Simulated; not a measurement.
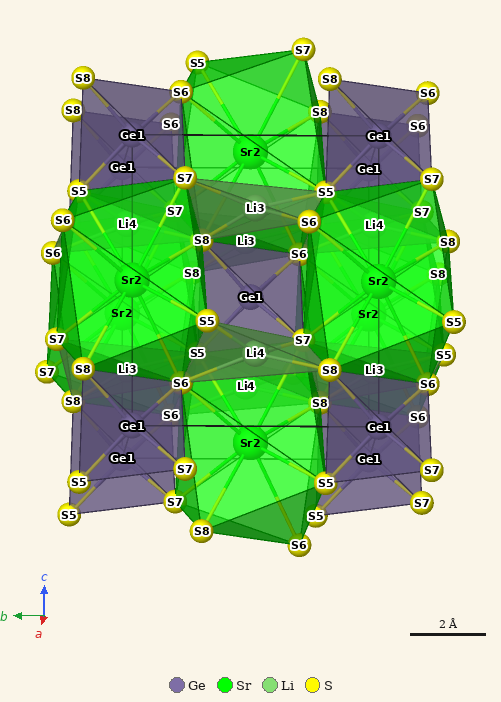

Figure 1. The structure (polyhedral view of the cell 2 times as large as that of the calculation, set on its symmetry axes, seen at an oblique angle; polyhedra are completed across the faces of the cell; atoms are numbered from 1 in the order of the input).

# Mending a single-point calculation on SrLi₂GeS₄

System: SrLi₂GeS₄ (I-42m, 8 atoms in the cell).
Method of the first run: DFT, r2SCAN, plane waves, PAW.

The structure is a generated one, with these elements put on the sites of a known structure type; it need not be a known phase. Text and figures count atoms from 1; the logs count them from 0 in places.

## Input file, the first run
```yaml
crystal:
  lattice:
    - [-3.292363, 3.292363, 3.914842]
    - [3.292363, -3.292363, 3.914842]
    - [3.292363, 3.292363, -3.914842]
  atoms:
    - { symbol: Ge, position: [0.0, 0.0, 0.0] }
    - { symbol: Sr, position: [0.5, 0.5, 0.0] }
    - { symbol: Li, position: [0.25, 0.75, 0.5] }
    - { symbol: Li, position: [0.75, 0.25, 0.5] }
    - { symbol: S, position: [0.03526, 0.03526, 0.4132] }
    - { symbol: S, position: [0.96474, 0.37794, 0.0] }
    - { symbol: S, position: [0.62206, 0.62206, 0.5868] }
    - { symbol: S, position: [0.37794, 0.96474, 0.0] }
  symmetry: { tolerance: 0.0003 }
kpoints:
  mp_grid: { grid: [4, 4, 4], shift: [0, 0, 0] }
magnetization:
  spin_polarized: false
scf:
  occupations: { method: fermi_dirac, width: 0.3 }
  n_extra_bands: 0
  max_iter: 60
hamiltonian:
  pseudopotentials: { kind: paw }
  xc: r2scan
basis:
  ecutwfc: 500
output:
  forces: true
  stress: true
  eigenvalues: true
```

Launched with:
```bash
dft run input.yaml --threads 1 --pin off --max-ram 2560MiB --backend cpu --events-out ev --progress --plain --runs-dir out
```

Hardware: 1 thread of Arm Neoverse V2, 24 GiB of memory available, shared host.

## Output (the first run)
```
Error: inconsistent input (scf.n_extra_bands, scf.occupations.method): n_bands = 27 leaves no empty band above the 27 bands per channel that the deck's 54 electrons occupy, and the occupations search for the Fermi level (a smearing at a finite width, or tetrahedra): a level found among occupied bands alone can fill a metal as an insulator; raise scf.n_extra_bands until at least 28 bands are solved (omitted, it auto-derives to 39) (see scf.n_extra_bands in the input reference)
```

Q: What went wrong, and how is the input to be mended?

A: The input was spoiled on purpose: too few bands (`scf.n_extra_bands` and `scf.occupations`). Smearing needs empty bands above the Fermi level. The program refused the input: “inconsistent input (scf.n_extra_bands, scf.occupations.method): n_bands = 27 leaves no empty band above the 27 bands per channel that the deck's 54 electrons occupy, and the occupations search for the Fermi level (a smearing at a finite width, or tetrahedra): a level found among occupied bands alone can fill a metal as an insulator …”

A run of the same system that converges differs from this input as follows (lines with − go, lines with + come):
```diff
-  occupations: { method: fermi_dirac, width: 0.3 }
-  n_extra_bands: 0
-  max_iter: 60
+  occupations: { method: fermi_dirac }
```

## Output, shortened to warnings, some set-up lines, iterations and results (the second run)
```
Basis set: ecut = 500 eV, 4287 PW (Γ), exchange–correlation on 180×180×180 points (64 copies of the dense FFT grid, shifted against one another)
Symmetry: 8 space group operations
k-points: 13 of 64 (time reversal used)
Initial density: superposition of atomic densities (neutral atoms: chi_scale 0, normalization atom), corrected by the library's trained network
[...]
SCF iter   1: F=—  HF=-11902.509438 eV  |F-HF|=—  |Δ(HF+E_count)|=         —  Δρ=4.66e-3  dr2=1.87e-2  dr2_τ=2.96e-2  ethr=1.77e-3  ⟨swp⟩=9.6  Hψ=2534  notcnv=0
SCF iter   2: F=—  HF=-11902.623296 eV  |F-HF|=—  |Δ(HF+E_count)|=   1.14e-1  Δρ=2.50e-3  dr2=6.97e-3  dr2_τ=2.52e-4  ethr=3.46e-5  ⟨swp⟩=2.0  Hψ=988  notcnv=0  defer=26
SCF iter   3: F=—  HF=-11902.623730 eV  |F-HF|=—  |Δ(HF+E_count)|=   4.34e-4  Δρ=1.00e-3  dr2=1.05e-3  dr2_τ=5.66e-5  ethr=1.29e-5  ⟨swp⟩=2.6  Hψ=703  notcnv=0  defer=13
SCF iter   4: F=—  HF=-11902.623749 eV  |F-HF|=—  |Δ(HF+E_count)|=   1.89e-5  Δρ=1.36e-4  dr2=3.85e-5  dr2_τ=2.46e-6  ethr=1.94e-6  ⟨swp⟩=3.0  Hψ=813  notcnv=0  defer=13
SCF iter   5: F=—  HF=-11902.623730 eV  |F-HF|=—  |Δ(HF+E_count)|=   1.90e-5  Δρ=3.20e-5  dr2=1.89e-6  dr2_τ=3.21e-7  ethr=7.13e-8  ⟨swp⟩=2.1  Hψ=602  notcnv=0  defer=13
SCF iter   6: F=—  HF=-11902.623731 eV  |F-HF|=—  |Δ(HF+E_count)|=   1.03e-6  Δρ=9.91e-6  dr2=1.41e-7  dr2_τ=1.93e-8  ethr=3.50e-9  ⟨swp⟩=2.2  Hψ=692  notcnv=0  defer=13
SCF iter   7: F=-11902.623731 eV  HF=-11902.623731 eV  |F-HF|=2.14e-9  |Δ(HF+E_count)|=   6.72e-8  Δρ=1.95e-6  dr2=8.23e-9  dr2_τ=7.33e-10  ethr=1.85e-10  ⟨swp⟩=10.0  Hψ=2109 …
SCF 1 converged in 7 iterations: F = -11902.623731 eV  dr2 = 8.23e-9
SCF converged after 7 iterations
Free energy (F): -11902.623731 eV
Harris-Foulkes:  -11902.623731 eV  (|F-HF|=2.14e-9)
Internal energy: -11902.623719 eV  (E = F + TS)
E sigma→0 (E₀):  -11902.623725 eV
Entropy (-TS):   -0.000012 eV (-0.002 meV/atom)
Fermi energy:    5.477713 eV
--- Per-component energies (eV) ---
  E_band       = -512.334458
  E_kinetic    = 824.406098
  E_local      = -4314.274331  (includes V_loc(G=0)·N_el)
  E_nonlocal   = 668.627157
  E_hartree    = 1675.842020
  E_xc         = -620.897132
  E_vxc        = -653.844742  (∫ρ·V_xc dr)
  E_paw        = -7232.875375  (= ΣΔE_a)
  E_vpaw       = -421.795452  (= ΣTr[D̂ρ^β])
  E_aug_tail   = -0.000179  (compensation charges beyond the density's cutoff)
  E_vtau       = 32.861113  (kinetic-family band-sum trace: ∫τ·v_τ [+ j·A + Jᵃ·Aᵃ] dr)
  E_ewald      = -2901.781108
  E_core_change = -1.670869  (= ΣΔE_core)
  E_smearing   = -0.000012  (= −TS)
  E_closure    = 0.000000  (closes the sum)
  Σ components = -11902.623731   (vs F -11902.623731, Δ=0.00e0)
--- Forces (eV/Å), atoms counted from 1 ---
  atom   1  Ge     0.00000000    -0.00000000    -0.00000000
  atom   2  Sr    -0.00000000     0.00000000    -0.00000000
  atom   3  Li     0.00000000    -0.00000000     0.00000000
  atom   4  Li     0.00000000     0.00000000     0.00000000
  atom   5  S     -0.88534690    -0.88534690     0.83590648
  atom   6  S     -0.88534690     0.88534690    -0.83590648
  atom   7  S      0.88534690     0.88534690     0.83590648
  atom   8  S      0.88534690    -0.88534690    -0.83590648
  max |Σ_I F_I| component: 3.33e-16 eV/Å
--- Stress (GPa, compression-positive) ---
       -2.766056       0.000000       0.000000
        0.000000      -2.766056      -0.000000
        0.000000      -0.000000      -3.145276
  P = ⅓ Tr σ = -2.8925 GPa (-28.925 kbar)
```

## The two runs side by side

| quantity | the first run | the second run |
| --- | --- | --- |
| outcome | refused | converged |
| free energy per atom (eV) | – | −1487.8280 |
| pressure (GPa) | – | −2.89 |
| volume per atom (Å³) | – | 21.22 |
| largest force (eV/Å) | – | 1.505 |
| SCF iterations | – | 7 |
| irreducible k-points | – | 13 |
| plane waves at Γ | – | 4287 |
